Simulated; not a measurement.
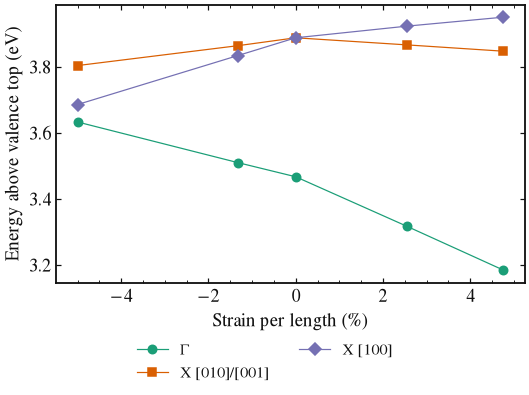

Lowest conduction level at each named k point, counted from the valence-band top at Γ.

System: zincblende MgS, space group F-43m, 2 atoms in the primitive cell, relaxed with r2SCAN; unstrained, cubic a = 5.662 Å. The cell is strained along x with the other two lengths held; symmetry fixes the atoms. Points keep the names of the unstrained cell; those that the strain makes unlike carry their directions on the cubic axes x, y, z. Method: PBE, built-in PAW set, no spin polarisation, no spin-orbit coupling, 8×8×8 k mesh, 420 eV cutoff, Fermi-Dirac smearing of 0.02 eV.

Q: How does the strain split the X points of the conduction band?

A: Unstrained, the X points are equivalent. At −5 % the lowest conduction level is 3.69 eV at X [100] and 3.80 eV at X [010]/[001] above the valence top, a splitting of 0.12 eV, or 24 meV for each 1 % of strain on average.

The values:
```csv
strain,Γ (eV),X [010]/[001] (eV),X [100] (eV)
−5 %,3.63,3.80,3.69
−1.33 %,3.51,3.86,3.83
0 %,3.47,3.89,3.89
+2.56 %,3.32,3.87,3.92
+4.76 %,3.18,3.85,3.95
```

The strain splits the threefold valence top at Γ, and levels count from its highest part. LDA, GGA and most meta-GGA functionals understate gaps. The usual form of MgS is rocksalt.

Time and hardware: 5 timed runs behind this (PBE single point; inputs of 2 atoms) took 0.54 to 3.4 s of wall time each (median 1.4 s), on 2 to 4 threads of Intel Xeon Platinum 8488C (Sapphire Rapids), where recorded. Some hosts were shared with other jobs. The program was a development build.
